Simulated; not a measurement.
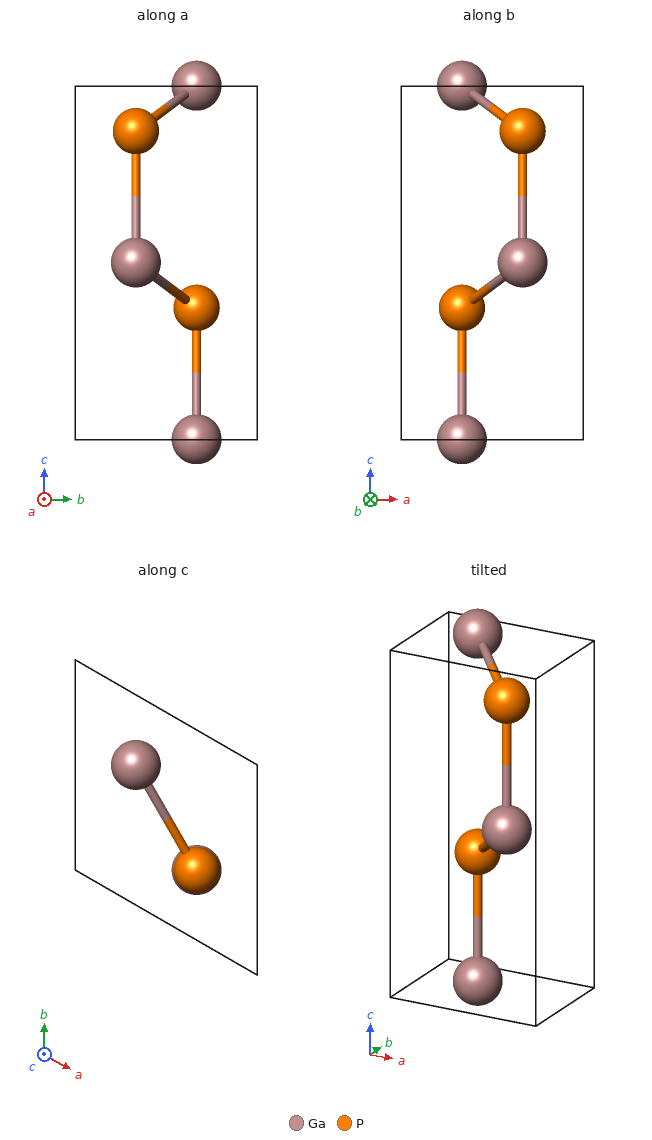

An orthographic ball-and-stick view of the structure, along the a axis, along the b axis, along the c axis and slightly off an axis. The edges of the conventional unit cell are marked.

Lattice parameters: a = 3.8421 Å, b = 3.8421 Å, c = 6.4637 Å, α = 90.000°, β = 90.000°, γ = 120.000°.

Put the structure into a CIF with its space group and independent sites, with free fractional coordinates to two decimals.

Answer.
```cif
data_structure
_symmetry_space_group_name_H-M 'P 63 m c'
_symmetry_Int_Tables_number 186
_cell_length_a 3.8421
_cell_length_b 3.8421
_cell_length_c 6.4637
_cell_angle_alpha 90.000
_cell_angle_beta 90.000
_cell_angle_gamma 120.000
_cell_volume 82.63
loop_
_atom_site_label
_atom_site_type_symbol
_atom_site_symmetry_multiplicity
_atom_site_Wyckoff_symbol
_atom_site_fract_x
_atom_site_fract_y
_atom_site_fract_z
_atom_site_occupancy
Ga1 Ga 2 b 0.3333 0.6667 0.00 1
P1 P 2 b 0.3333 0.6667 0.37 1
```

It goes back to a structure type filled with these elements by a generator (whether the compound takes this form wasn't checked). The cell was then strained or its atoms displaced on purpose. The program was used for an electronic-structure calculation on it.

The r2SCAN single point behind this (4 atoms in its input) took 9.8 s of wall time on 2 threads of AMD EPYC 7R13 (Zen 3), with a peak memory of 0.65 GiB. Launch command: `dft run input.yaml --threads 2 --pin off --max-ram 29491MiB --backend cpu --events-out ev --progress --plain --runs-dir out`. The host was shared with other jobs. The program was a development build.
